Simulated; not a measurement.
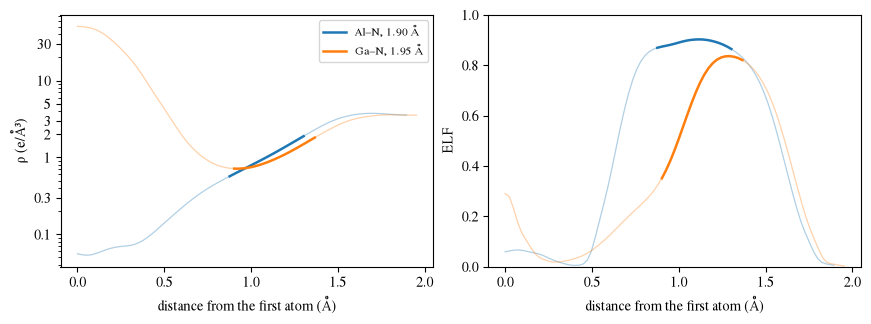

Figure 1: Al₃GaN₄. Valence electron density and electron localisation function along straight lines between neighbouring atoms. Thin, pale parts lie inside the atomic spheres.

Space group Cc (the run itself found P1); a generated structure, not necessarily the stable one.

Computed with DFT PBE, scalar-relativistic, plane waves, PAW.

In a PAW calculation such maps are meaningful between the atoms, not at the nuclei.

```yaml
crystal:
  lattice:
    - [-0.00088, -6.30095, -0.00044]
    - [-0.00457, 0.00076, 10.91602]
    - [-5.08161, 3.14977, -0.00081]
  atoms:
    - { symbol: Al, position: [0.87340, 0.70875, 0.49744] }
    - { symbol: Al, position: [0.37340, 0.20875, 0.49744] }
    - { symbol: Al, position: [0.37609, 0.70931, 0.50205] }
    - { symbol: Al, position: [0.87609, 0.20931, 0.50205] }
    - { symbol: Al, position: [0.62541, 0.54221, 0.99945] }
    - { symbol: Al, position: [0.12541, 0.04221, 0.99945] }
    - { symbol: Ga, position: [0.12483, 0.54258, 0.00151] }
    - { symbol: Ga, position: [0.62483, 0.04258, 0.00151] }
    - { symbol: Al, position: [0.87569, 0.79090, 0.00154] }
    - { symbol: Al, position: [0.37569, 0.29090, 0.00154] }
    - { symbol: Al, position: [0.37323, 0.79132, 0.99736] }
    - { symbol: Al, position: [0.87323, 0.29132, 0.99736] }
    - { symbol: Al, position: [0.12488, 0.95790, 0.49921] }
    - { symbol: Al, position: [0.62488, 0.45790, 0.49921] }
    - { symbol: Ga, position: [0.62503, 0.95762, 0.50150] }
    - { symbol: Ga, position: [0.12503, 0.45762, 0.50150] }
    - { symbol: N, position: [0.82409, 0.95628, 0.88812] }
    - { symbol: N, position: [0.32409, 0.45628, 0.88812] }
    - { symbol: N, position: [0.30823, 0.95653, 0.87663] }
    - { symbol: N, position: [0.80823, 0.45653, 0.87663] }
    - { symbol: N, position: [0.06122, 0.71246, 0.87386] }
    - { symbol: N, position: [0.56122, 0.21246, 0.87386] }
    - { symbol: N, position: [0.56521, 0.70886, 0.88013] }
    - { symbol: N, position: [0.06521, 0.20886, 0.88013] }
    - { symbol: N, position: [0.32378, 0.54404, 0.38798] }
    - { symbol: N, position: [0.82378, 0.04404, 0.38798] }
    - { symbol: N, position: [0.80824, 0.54356, 0.37683] }
    - { symbol: N, position: [0.30824, 0.04356, 0.37683] }
    - { symbol: N, position: [0.06534, 0.79128, 0.37995] }
    - { symbol: N, position: [0.56534, 0.29128, 0.37995] }
    - { symbol: N, position: [0.56138, 0.78765, 0.37416] }
    - { symbol: N, position: [0.06138, 0.28765, 0.37416] }
```

> What can be read from the curves?

Al–N (1.90 Å): ρ at the midpoint is about 0.69 e/Å³; the ELF peaks at about 0.90 between the atoms, as expected for a shared but strongly polarised pair.
Ga–N (1.95 Å): ρ at the midpoint is about 0.73 e/Å³; the ELF peaks at about 0.85 in the valence shell of N, 0.7 Å from its nucleus, and is about 0.45 at the midpoint.

Time and hardware: the PBE single point behind this (16 atoms in its input) took 18 s (wall time) on 4 threads of Arm Neoverse V1, with a peak memory of 0.66 GiB. Launch command: `dft run input.yaml --threads 4 --pin off --max-ram 9216MiB --backend cpu --events-out ev --progress --plain --runs-dir out`. The host was shared with other jobs. The program was a development build.
